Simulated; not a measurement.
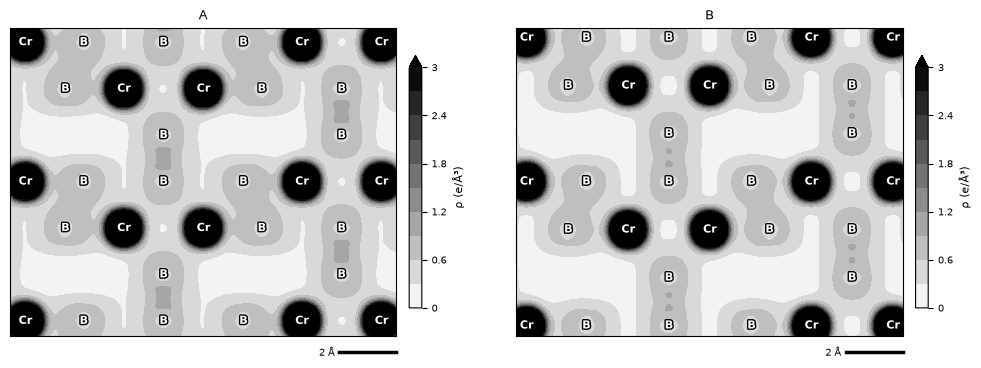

CrB$_{2}$. The valence electron density of two cells that differ in size, on the (110) plane of each (indices in the axes of the calculation cell), at one length scale and on one colour scale: B has 7.8 Å³ an atom and A 7.1.

Space group P6₃/mmc; a generated structure, not necessarily the stable one; computed without spin polarisation.

Theory: DFT PBE, scalar-relativistic, plane waves, PAW.

In a PAW calculation such maps are meaningful between the atoms, not at the nuclei.

**What changes from the larger cell to the smaller?**

From the larger cell to the smaller, B–B goes from 1.68 to 1.63 Å, and the density at its midpoint from 0.89 to 0.98 e/Å³; Cr–B goes from 2.09 to 2.05 Å, and the density at its midpoint from 0.58 to 0.63 e/Å³; the pressure goes from 0.0 to 32 GPa.

Wall times with 12 atoms in the input: PBE cell relaxation, 23 s on 3 threads; PBE fixed-volume relaxation, 2 min on one thread. They ran on AMD EPYC 7R43 (Zen 3). Each time covers all that its run computed. The hosts were shared with other jobs. The program was a development build.
